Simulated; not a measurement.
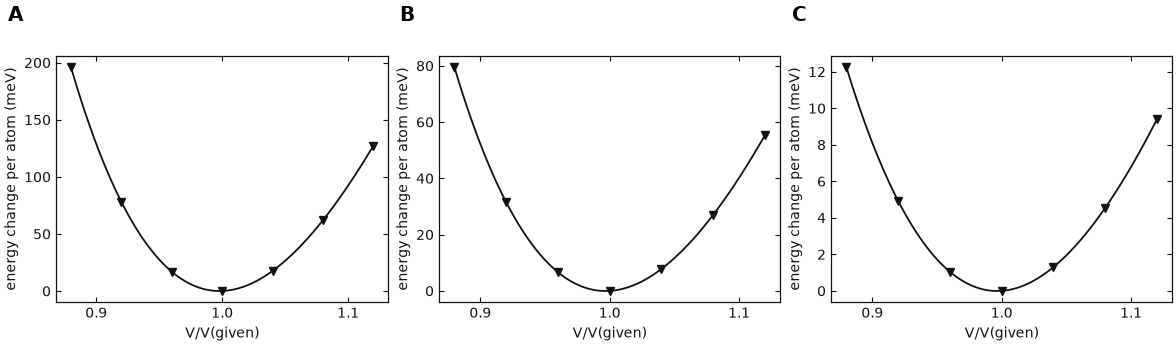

Each panel shows the energy change per atom against V/V(given) for one of these solids: As, Fm-3m (No. 225), 19.6 Å³/atom; Rb, Im-3m (No. 229), 99.4 Å³/atom; Rh, Fm-3m (No. 225), 14.3 Å³/atom.

Method: plane-wave DFT, scalar-relativistic PAW made under PBE with cores redone for the functional, no dispersion; the given relaxed cell is scaled uniformly, energy at zero smearing counts from the unscaled cell, pressure at the given Fermi-Dirac smearing is positive in compression. Level: revPBE, no spin polarisation.

Question: Match the panels to the solids.

Answer: A is Rh (energy change per atom from 0 meV to 196 meV, V0 14.23 Å³/atom, B0 243 GPa); B is As (energy change per atom from 0.00 meV to 79.43 meV, V0 19.57 Å³/atom, B0 74.5 GPa); C is Rb (energy change per atom from 0.00 meV to 12.24 meV, V0 99.08 Å³/atom, B0 2.39 GPa).

Timing: 21 timed runs behind this (revPBE equation of state) took 0.8 to 1.9 s of wall time each (median 1.2 s), on 2 to 4 threads (processor not recorded). The program was a development build.
